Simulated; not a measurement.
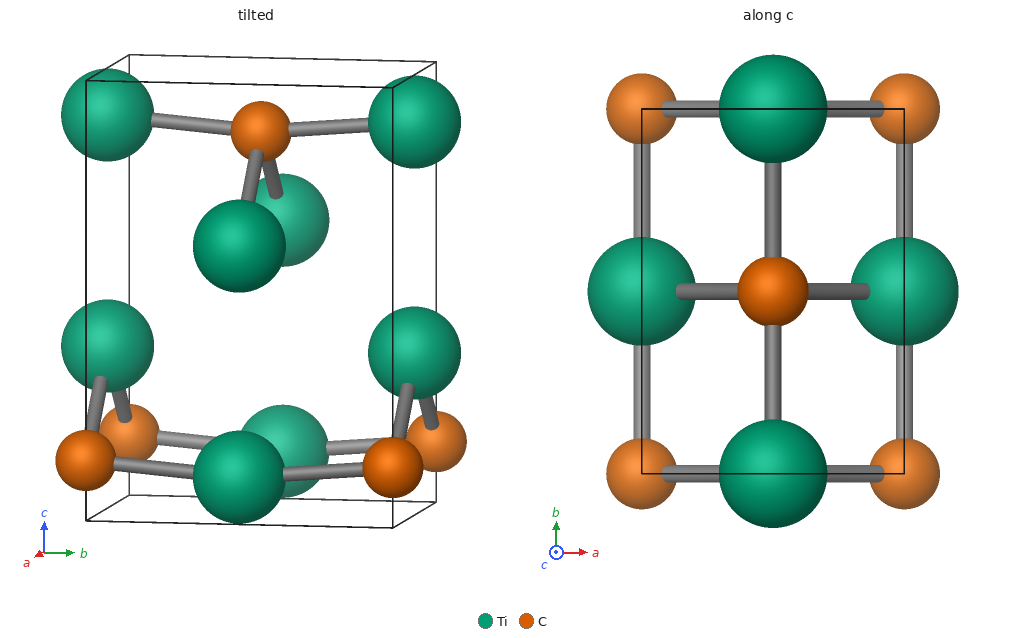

We look at a ball-and-stick model of the crystal slightly off an axis and along the c axis. The conventional unit cell is drawn as a box. Cell: a = 3.08 Å, b = 4.27 Å, c = 6.06 Å, α = 90.00°, β = 90.00°, γ = 90.00°.

The initial geometry was a structure type filled with these elements by a generator (whether the compound takes this form wasn't checked). Earlier steps of the study may have refined or changed the cell and positions. It went into a calculation with the program.

Q: Characterise what is shown.

A: The solid is Ti2C. The lattice is primitive orthorhombic and the space group Pmmn (No. 59). One cell contains 4 Ti, 2 C, 6 atoms in all. Counting contacts within bonding distance, the coordination numbers are Ti 3 to 9 (mean 6.0) and C 6. Some metal-metal contacts may not be counted.

Level of theory and settings: DFT r2SCAN, scalar-relativistic, plane waves, PAW, wavefunction cutoff 500 eV, the zone sampled with 12×10×6 points, Gaussian smearing of 0.1 eV, no spin polarisation.

Q: Does it come out as a metal, or with a gap?

A: No gap: in this calculation bands cross the Fermi level.

Q: What does a Bader analysis give?

A: Ti +0.80 to +1.41 e; C -2.21 e.

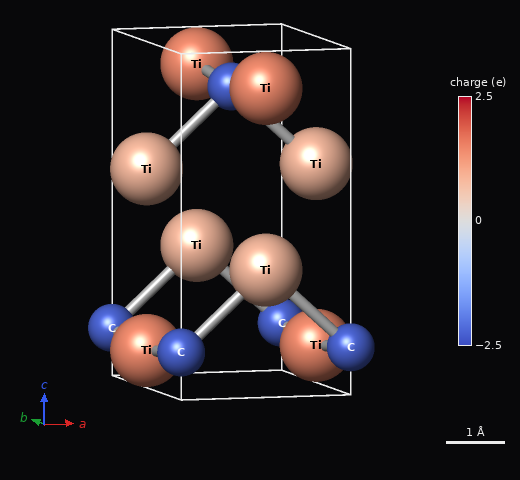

The atoms coloured by those charges. The run's cell of 6 atoms is drawn.

Q: Is the structure in equilibrium?

A: No. The largest force is 0.09 eV/Å, on Ti. The pressure is -1.1 GPa, so the cell would contract.

Cost: the r2SCAN single point behind this (6 atoms in its input) took 46 s (wall time) on 4 threads of Arm Neoverse V2, with a peak memory of 1.1 GiB. The command was `dft run input.yaml --threads 4 --pin off --max-ram 8192MiB --backend cpu --events-out ev --progress --plain --runs-dir out`. The host was shared, so the time is rough. The program was a development build.
